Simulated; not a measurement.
# CeTe2: density-of-states calculation (part 1 of 2)

- system: CeTe2 (P4/nmm, 6 atoms in the cell)
- method: DFT PBE0 form with exact-exchange fraction 0.15, scalar-relativistic, plane waves, PAW, no spin polarisation

Figures and captions count atoms from 1; the log counts them from 0 in places.

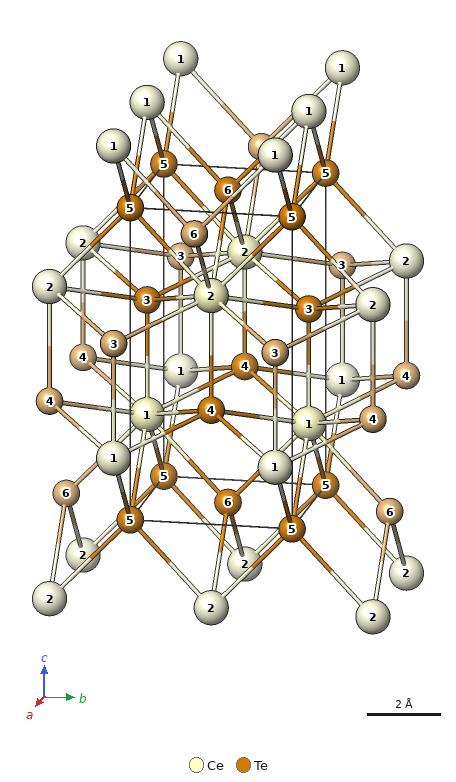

Fig. 1: The structure as given in the input (ball-and-stick view of the cell of the calculation, seen slightly off an axis; neighbours outside the cell are drawn fainter; atoms are numbered from 1 in the order of the input).

Results in brief:

```json
{"quantity": "outcome", "value": "converged"}
{"quantity": "space group (tolerance 0.01 Å)", "value": "P4/nmm (129)"}
{"quantity": "electrons treated", "value": "88"}
{"quantity": "free energy", "value": "−41088.6657 eV"}
{"quantity": "Fermi energy", "value": "11.594 eV"}
{"quantity": "gap on the k-point mesh", "value": "none (metallic)"}
{"quantity": "pressure", "value": "−1.32 GPa"}
{"quantity": "largest force (length of the vector)", "value": "0.328 eV/Å"}
{"quantity": "hardware", "value": "8 threads of Arm Neoverse V1, 24 GiB of memory available, shared host"}
{"quantity": "wall time", "value": "82 s (CPU time 9.9 min)"}
{"quantity": "peak memory", "value": "3.4 GiB"}
```

The program warns: the exchange loop's threshold is looser than advised for the stress; the SCF threshold is looser than advised for the printed stress. The f shell of Ce is treated without spin polarisation, U or localised f states, so volume, moduli and energies can differ much from those of the real material.

The input:
```yaml
crystal:
  lattice:
    - [4.5614798129, 0.0, 0.0]
    - [0.0, 4.5614798129, 0.0]
    - [0.0, 0.0, 8.9548864167]
  atoms:
    - { symbol: Ce, position: [0.5, 0.0, 0.2672728394] }
    - { symbol: Ce, position: [0.0, 0.5, 0.7327271606] }
    - { symbol: Te, position: [0.5, 0.0, 0.6342459972] }
    - { symbol: Te, position: [0.0, 0.5, 0.3657540028] }
    - { symbol: Te, position: [0.0, 0.0, 0.0] }
    - { symbol: Te, position: [0.5, 0.5, 0.0] }
basis:
  ecutwfc: 420
  ecutrho_ratio: 4
kpoints:
  mp_grid: { grid: [4, 4, 2] }
hamiltonian:
  xc: { exchange: pbe, correlation: pbe, exx: { coeff: 0.15 } }
scf:
  occupations: { method: gaussian, width: 0.05 }
  n_extra_bands: 28
output:
  forces: true
  stress: true
  eigenvalues: true
  populations: true
  hubbard: { sites: [{ species: Ce, l: f }] }
  dos: { projected: true, de: 0.02 }
  write_density: true
  write_potential: true
  elf: true
  volumetric_format: npy
```

Command:
```bash
dft run input.yaml --threads 8 --pin off --max-ram 12288MiB --backend cpu --events-out ev --progress --plain --runs-dir out
```

What the program printed:
```
Warning: output.stress: scf.convergence.dr2_threshold = 1e-7 eV (the SCF's general default) is looser than the 6e-10 eV advised for a printed stress (1e-10 eV for each atom of the cell: 6). What an SCF threshold leaves in a stress goes as its square root, and in the free energy as the threshold itself, and one threshold admits the most on a small cell: of the crystals measured, under no hybrid functional and no lock of the moments, on runs that ended without the residual-converged pass, on stresses that held no estimate of that error, the worst erred by over 100 MPa in a component at 1e-7 eV an atom and by under 5 at 1e-10. Set scf.convergence.dr2_threshold to 6e-10 eV or tighter. The threshold is an SCF's pass mark: one that does not reach it within its budget of iterations ends unconverged, or closes short of it on a stop that the run arms, and scf.convergence.dr2_threshold's page says what that costs each kind of run
Warning: output.stress: scf.exx.energy_threshold = 1e-6 eV is looser than the 6e-8 eV advised for a stress under a hybrid functional (1e-8 eV for each atom of the cell: 6). Every SCF of the exchange loop can meet its threshold on dr2 while the loop round them stops early: no threshold on dr2 bounds what that leaves in the stress. Set scf.exx.energy_threshold to 6e-8 eV or tighter. The threshold is the loop's pass mark: a loop that does not reach it within its budget of cycles ends unconverged, and scf.exx.energy_threshold's page has the law
Ce: projections on atomic orbitals take those of the free atom [Kr 4d10] 4f1 5s2 5p6 5d1 6s2, of charge +0.00 (hamiltonian.pseudopotentials.projection_atoms); the dataset's partial waves leave at most 1.4e-5 of an orbital's norm unspanned inside its sphere
scf.n_extra_bands = 28 over 44 filled bands (N_el = 88.0): the run solves 72 bands
Engine: dft, aarch64-unknown-linux-gnu
Pseudopotentials: kind: paw
Pseudopotential: Ce, paw, valence charge 12, recommended cutoff 420 eV (normal), Ce.paw
Pseudopotential: Te, paw, valence charge 16, recommended cutoff 420 eV (normal), Te.paw
Functional definition: unnamed
  parameter a_1 = 0.15
  exchange = (1 - a_1)*pbe_x + a_1*exact_x
  correlation = pbe_c
Crystal: 6 atoms, lattice volume = 186.325 Å³
Basis set: ecut = 420 eV, 3669 PW (Γ), exchange–correlation on 64×64×120 points (8 copies of the dense FFT grid, shifted against one another)
Bands: 72, of which v1, the nominal top of the filled ones, is band 44 counted from 1 (43 counted from 0)
Symmetry: 16 space group operations
Space group: P4/nmm (ITA 129), of the structure as read, at distance tolerance 5.7e-5 Å
k-points: 12 of 32
Non-local potential: Ce, projectors of the file, l = 0: 3, l = 1: 2, l = 2: 2, l = 3: 3
Non-local potential: Te, projectors of the file, l = 0: 2, l = 1: 2, l = 2: 2, l = 3: 2
PAW form: soft (Blöchl's): semilocal exchange-correlation on the pseudo side does not see the compensation charge
PAW frozen core: Ce, regenerated for the run's functional, and the local potential with it (the file was generated under x = pbe(κ = 0.804, μ = 0.2195149727645171), c = pbe(β = 0.06672455060314922))
PAW frozen core: Te, regenerated for the run's functional, and the local potential with it (the file was generated under x = pbe(κ = 0.804, μ = 0.2195149727645171), c = pbe(β = 0.06672455060314922))
PAW one-centre angular grid: Ce, 590 points (default); XC on 64 Gauss nodes
PAW one-centre angular grid: Te, 590 points (default); XC on 64 Gauss nodes
Initial density: superposition of atomic densities (neutral atoms: chi_scale 0, normalization atom), corrected by the library's trained network
Initial wavefunctions: pseudopotential atomic-orbital guess
Functional: x = pbe(κ = 0.804, μ = 0.2195149727645171), c = pbe(β = 0.06672455060314922), warm-up for x = 0.85 pbe(κ = 0.804, μ = 0.2195149727645171) + 0.15 exact, c = pbe(β = 0.06672455060314922)
SCF iter   1: F=—  HF=-41078.124727 eV  |F-HF|=—  |Δ(HF+E_count)|=         —  Δρ=8.32e-3  dr2=1.35e-1  ethr=1.77e-3  ⟨swp⟩=8.8  Hψ=3602  notcnv=0
preconditioner: auto → Kerker (q_TF=auto, 2.408 Å⁻¹)  [metal: Δε(μ)=0.035 eV  Ē_g=6.793 eV  σ=0.050 eV  W_gap=0.37  n_scr=46 (ndim 8)  ℏωp=15.4 eV  f_vac=0.001  D(μ)=18.21/eV (n_scr^D=238)]
SCF iter   2: F=—  HF=-41078.133794 eV  |F-HF|=—  |Δ(HF+E_count)|=   9.07e-3  Δρ=4.67e-3  dr2=4.22e-2  ethr=1.53e-4  ⟨swp⟩=4.2  Hψ=1782  notcnv=0  defer=14
iter 3 solved again at ethr=2.80e-6 eV; its pass at ethr=4.80e-5 eV (dr2=2.46e-3 eV) is discarded
SCF iter   3: F=—  HF=-41078.141062 eV  |F-HF|=—  |Δ(HF+E_count)|=   7.27e-3  Δρ=1.41e-3  dr2=2.36e-3  ethr=2.80e-6  ⟨swp⟩=4.7  Hψ=3520  notcnv=0  defer=5
SCF iter   4: F=—  HF=-41078.141326 eV  |F-HF|=—  |Δ(HF+E_count)|=   2.64e-4  Δρ=1.46e-3  dr2=2.15e-3  ethr=2.69e-6  ⟨swp⟩=3.2  Hψ=1528  notcnv=0  defer=3
SCF iter   5: F=—  HF=-41078.140575 eV  |F-HF|=—  |Δ(HF+E_count)|=   7.51e-4  Δρ=2.11e-4  dr2=3.18e-4  ethr=2.44e-6  ⟨swp⟩=2.2  Hψ=1480  notcnv=0  defer=1
SCF iter   6: F=—  HF=-41078.140562 eV  |F-HF|=—  |Δ(HF+E_count)|=   1.30e-5  Δρ=9.56e-5  dr2=8.00e-5  ethr=3.61e-7  ⟨swp⟩=3.0  Hψ=1504  notcnv=0
SCF iter   7: F=—  HF=-41078.140559 eV  |F-HF|=—  |Δ(HF+E_count)|=   3.24e-6  Δρ=5.20e-5  dr2=2.18e-5  ethr=9.09e-8  ⟨swp⟩=3.7  Hψ=1551  notcnv=0
SCF iter   8: F=—  HF=-41078.140559 eV  |F-HF|=—  |Δ(HF+E_count)|=   1.88e-7  Δρ=2.65e-5  dr2=1.86e-6  ethr=2.48e-8  ⟨swp⟩=4.0  Hψ=1652  notcnv=0
SCF iter   9: F=—  HF=-41078.140559 eV  |F-HF|=—  |Δ(HF+E_count)|=   1.34e-7  Δρ=8.14e-6  dr2=2.83e-7  ethr=2.12e-9  ⟨swp⟩=4.2  Hψ=1737  notcnv=0
SCF iter  10: F=—  HF=-41078.140559 eV  |F-HF|=—  |Δ(HF+E_count)|=   3.09e-8  Δρ=2.41e-6  dr2=2.75e-8  ethr=3.22e-10  ⟨swp⟩=3.7  Hψ=1669  notcnv=0
SCF iter  11: F=—  HF=-41078.140559 eV  |F-HF|=—  |Δ(HF+E_count)|=  6.55e-11  Δρ=9.29e-7  dr2=2.02e-9  ethr=3.13e-11  ⟨swp⟩=3.9  Hψ=1856  notcnv=0
SCF iter  12: F=-41078.140559 eV  HF=-41078.140559 eV  |F-HF|=1.82e-10  |Δ(HF+E_count)|=  4.58e-10  Δρ=3.98e-7  dr2=3.02e-10  ethr=2.30e-12  ⟨swp⟩=3.8  Hψ=1813  notcnv=0
SCF 1 converged in 12 iterations: F = -41078.140559 eV  dr2 = 3.02e-10
  greatest PAW one-centre occupation: 0.998 electrons in one spin orbital (limit 2), on the Te atom at site 5 (counted from 0), in its partial waves of l = 2
Initial density: handed on by an earlier stage of this run
Initial wavefunctions: those handed on with the density
Functional: x = 0.85 pbe(κ = 0.804, μ = 0.2195149727645171) + 0.15 exact, c = pbe(β = 0.06672455060314922)
Frozen-core exchange: fock
iter 1 solved again at ethr=8.89e-3 eV; its pass at ethr=1.00e-1 eV (dr2=7.83e0 eV) is discarded
SCF iter   1: F=—  HF=-41089.219798 eV  |F-HF|=—  |Δ(HF+E_count)|=         —  Δρ=5.39e-2  dr2=7.94e0  ethr=8.89e-3  ⟨swp⟩=2.0  Hψ=3456  notcnv=0
preconditioner: auto → none  [insulator: Δε(μ)=0.071 eV  Ē_g=8.458 eV  σ=0.050 eV  W_gap=0.62  n_scr=46 (ndim 8)  ℏωp=15.4 eV  f_vac=0.001  D(μ)=3.40/eV (n_scr^D=16)]
SCF iter   2: F=—  HF=-41106.291945 eV  |F-HF|=—  |Δ(HF+E_count)|=    1.71e1  Δρ=4.28e-1  dr2=5.16e2  ethr=8.89e-3  ⟨swp⟩=4.2  Hψ=2662  notcnv=0  defer=1  recentre
preconditioner: auto → Kerker (q_TF=auto, 2.408 Å⁻¹)  [metal: Δε(μ)=0.009 eV  Ē_g=6.448 eV  σ=0.050 eV  W_gap=0.10  n_scr=46 (ndim 8)  ℏωp=15.4 eV  f_vac=0.002  D(μ)=33.59/eV (n_scr^D=576)]
SCF iter   3: F=—  HF=-41088.579428 eV  |F-HF|=—  |Δ(HF+E_count)|=    1.77e1  Δρ=3.39e-2  dr2=3.09e1  ethr=8.89e-3  ⟨swp⟩=4.3  Hψ=2602  notcnv=0  defer=1
SCF iter   4: F=—  HF=-41088.381898 eV  |F-HF|=—  |Δ(HF+E_count)|=   1.98e-1  Δρ=1.89e-2  dr2=2.87e1  ethr=3.07e-3  ⟨swp⟩=2.1  Hψ=1729  notcnv=0
SCF iter   5: F=—  HF=-41088.391726 eV  |F-HF|=—  |Δ(HF+E_count)|=   9.83e-3  Δρ=2.05e-2  dr2=2.89e1  ethr=8.16e-4  ⟨swp⟩=2.0  Hψ=1727  notcnv=0
SCF iter   6: F=—  HF=-41088.338549 eV  |F-HF|=—  |Δ(HF+E_count)|=   5.32e-2  Δρ=1.48e-2  dr2=2.84e1  ethr=8.16e-4  ⟨swp⟩=2.0  Hψ=1725  notcnv=0
SCF iter   7: F=—  HF=-41088.443176 eV  |F-HF|=—  |Δ(HF+E_count)|=   1.05e-1  Δρ=2.39e-2  dr2=2.94e1  ethr=4.79e-4  ⟨swp⟩=2.1  Hψ=1729  notcnv=0  recentre
SCF iter   8: F=—  HF=-41088.425599 eV  |F-HF|=—  |Δ(HF+E_count)|=   1.76e-2  Δρ=2.17e-2  dr2=2.96e1  ethr=4.79e-4  ⟨swp⟩=2.0  Hψ=1659  notcnv=0
SCF iter   9: F=—  HF=-41088.467966 eV  |F-HF|=—  |Δ(HF+E_count)|=   4.24e-2  Δρ=2.46e-2  dr2=2.97e1  ethr=4.79e-4  ⟨swp⟩=2.0  Hψ=1677  notcnv=0
SCF iter  10: F=—  HF=-41088.412091 eV  |F-HF|=—  |Δ(HF+E_count)|=   5.59e-2  Δρ=1.98e-2  dr2=2.92e1  ethr=4.79e-4  ⟨swp⟩=2.0  Hψ=1719  notcnv=0
SCF iter  11: F=—  HF=-41088.310615 eV  |F-HF|=—  |Δ(HF+E_count)|=   1.01e-1  Δρ=6.73e-3  dr2=2.86e1  ethr=4.79e-4  ⟨swp⟩=3.5  Hψ=1833  notcnv=0
SCF iter  12: F=—  HF=-41088.282922 eV  |F-HF|=—  |Δ(HF+E_count)|=   2.77e-2  Δρ=1.10e-3  dr2=2.84e1  ethr=1.40e-4  ⟨swp⟩=4.0  Hψ=2062  notcnv=0
SCF iter  13: F=—  HF=-41088.281520 eV  |F-HF|=—  |Δ(HF+E_count)|=   1.40e-3  Δρ=9.99e-4  dr2=5.26e-3  ethr=1.60e-5  ⟨swp⟩=2.3  Hψ=1564  notcnv=0  defer=1
SCF iter  14: F=—  HF=-41088.281001 eV  |F-HF|=—  |Δ(HF+E_count)|=   5.19e-4  Δρ=7.23e-4  dr2=3.29e-3  ethr=5.97e-6  ⟨swp⟩=2.6  Hψ=1427  notcnv=0  defer=4
SCF iter  15: F=—  HF=-41088.280427 eV  |F-HF|=—  |Δ(HF+E_count)|=   5.74e-4  Δρ=3.66e-4  dr2=3.41e-4  ethr=3.74e-6  ⟨swp⟩=3.1  Hψ=1725  notcnv=0  defer=1
SCF iter  16: F=—  HF=-41088.280393 eV  |F-HF|=—  |Δ(HF+E_count)|=   3.39e-5  Δρ=1.42e-4  dr2=5.63e-5  ethr=3.88e-7  ⟨swp⟩=3.7  Hψ=1497  notcnv=0
SCF iter  17: F=—  HF=-41088.280393 eV  |F-HF|=—  |Δ(HF+E_count)|=   2.28e-7  Δρ=3.21e-5  dr2=1.98e-6  ethr=6.40e-8  ⟨swp⟩=4.0  Hψ=1767  notcnv=0
SCF iter  18: F=—  HF=-41088.280393 eV  |F-HF|=—  |Δ(HF+E_count)|=   2.57e-7  Δρ=1.97e-5  dr2=1.25e-6  ethr=2.25e-9  ⟨swp⟩=4.3  Hψ=2531  notcnv=0  defer=1
SCF iter  19: F=—  HF=-41088.280393 eV  |F-HF|=—  |Δ(HF+E_count)|=   5.75e-8  Δρ=7.72e-6  dr2=1.23e-7  ethr=1.42e-9  ⟨swp⟩=2.3  Hψ=1421  notcnv=0
SCF iter  20: F=-41088.280393 eV  HF=-41088.280393 eV  |F-HF|=4.50e-9  |Δ(HF+E_count)|=   2.83e-9  Δρ=3.73e-6  dr2=2.96e-8  ethr=1.40e-10  ⟨swp⟩=3.5  Hψ=1822  notcnv=0
SCF 2 converged in 20 iterations: F = -41088.280393 eV  dr2 = 2.96e-8
[... from here on the iterations of each SCF are left out, up to the last one ...]
  Residual-converged pass: ⟨swp⟩=3.1  Hψ=1894  notcnv=0  max |occ|·‖R‖ = 6.7e-6 eV (tolerance 6.7e-6 eV)  dr2=2.78e-8  dr2_onsite=6.62e-9  max |Δocc| = 5.2e-11
hybrid outer 1: dexx = +6.871e-2 eV, tail = 1.28e-1 eV
Frozen-core exchange: fock
preconditioner: auto → none  [insulator: Δε(μ)=0.109 eV  Ē_g=7.846 eV  σ=0.050 eV  W_gap=0.87  n_scr=46 (ndim 8)  ℏωp=15.4 eV  f_vac=0.002  D(μ)=2.70/eV (n_scr^D=16)]
SCF 3 converged in 10 iterations: F = -41088.389133 eV  dr2 = 9.18e-11
  Residual-converged pass: ⟨swp⟩=3.8  Hψ=2347  notcnv=0  max |occ|·‖R‖ = 2.4e-7 eV (tolerance 2.7e-7 eV)  dr2=1.03e-10  dr2_onsite=2.23e-11  max |Δocc| = 2.3e-12
hybrid outer 2: dexx = +3.640e-2 eV, tail = 1.08e-1 eV, Δε = 1.63e-1 eV (about 2.62e-1 eV left of the loop's levels), ΔF = 2.65e-2 eV/Å (tail 3.34e-1)
Frozen-core exchange: fock
preconditioner: auto → none  [insulator: Δε(μ)=0.092 eV  Ē_g=7.872 eV  σ=0.050 eV  W_gap=0.73  n_scr=46 (ndim 8)  ℏωp=15.4 eV  f_vac=0.002  D(μ)=5.56/eV (n_scr^D=38)]
SCF 4 converged in 10 iterations: F = -41088.457737 eV  dr2 = 9.75e-11
  Residual-converged pass: ⟨swp⟩=3.8  Hψ=2026  notcnv=0  max |occ|·‖R‖ = 2.7e-7 eV (tolerance 2.7e-7 eV)  dr2=9.87e-11  dr2_onsite=3.18e-11  max |Δocc| = 4.6e-12
hybrid outer 3: dexx = +3.255e-2 eV, tail = 5.29e-1 eV, Δε = 8.06e-2 eV (about 1.80e-1 eV left of the loop's levels), ΔF = 2.83e-2 eV/Å (tail 4.91e-1)
Frozen-core exchange: fock
preconditioner: auto → Kerker (q_TF=auto, 2.408 Å⁻¹)  [metal: Δε(μ)=0.039 eV  Ē_g=7.885 eV  σ=0.050 eV  W_gap=0.37  n_scr=46 (ndim 8)  ℏωp=15.4 eV  f_vac=0.001  D(μ)=6.27/eV (n_scr^D=46)]
preconditioner: auto → none  [insulator: Δε(μ)=0.082 eV  Ē_g=8.021 eV  σ=0.050 eV  W_gap=0.58  n_scr=46 (ndim 8)  ℏωp=15.4 eV  f_vac=0.001  D(μ)=4.67/eV (n_scr^D=38)]
SCF 5 converged in 12 iterations: F = -41088.526350 eV  dr2 = 2.49e-11
  Residual-converged pass: ⟨swp⟩=3.2  Hψ=1697  notcnv=0  max |occ|·‖R‖ = 2.5e-7 eV (tolerance 2.7e-7 eV)  dr2=2.57e-11  dr2_onsite=6.34e-12  max |Δocc| = 6.8e-13
hybrid outer 4: dexx = +3.265e-2 eV, tail = inf eV, Δε = 1.69e-1 eV (about 1.48e0 eV left of the loop's levels), ΔF = 5.20e-2 eV/Å (tail inf)
Frozen-core exchange: fock
preconditioner: auto → none  [insulator: Δε(μ)=0.115 eV  Ē_g=7.970 eV  σ=0.050 eV  W_gap=0.63  n_scr=46 (ndim 8)  ℏωp=15.4 eV  f_vac=0.001  D(μ)=4.21/eV (n_scr^D=28)]
SCF 6 converged in 11 iterations: F = -41088.583503 eV  dr2 = 1.08e-10
  Residual-converged pass: ⟨swp⟩=3.7  Hψ=2155  notcnv=0  max |occ|·‖R‖ = 2.6e-7 eV (tolerance 2.7e-7 eV)  dr2=1.19e-10  dr2_onsite=1.68e-11  max |Δocc| = 3.1e-12
hybrid outer 5: dexx = +3.149e-2 eV, tail = inf eV, Δε = 1.42e-1 eV (about 6.77e-1 eV left of the loop's levels), ΔF = 1.23e-2 eV/Å (tail inf)
Frozen-core exchange: fock
```
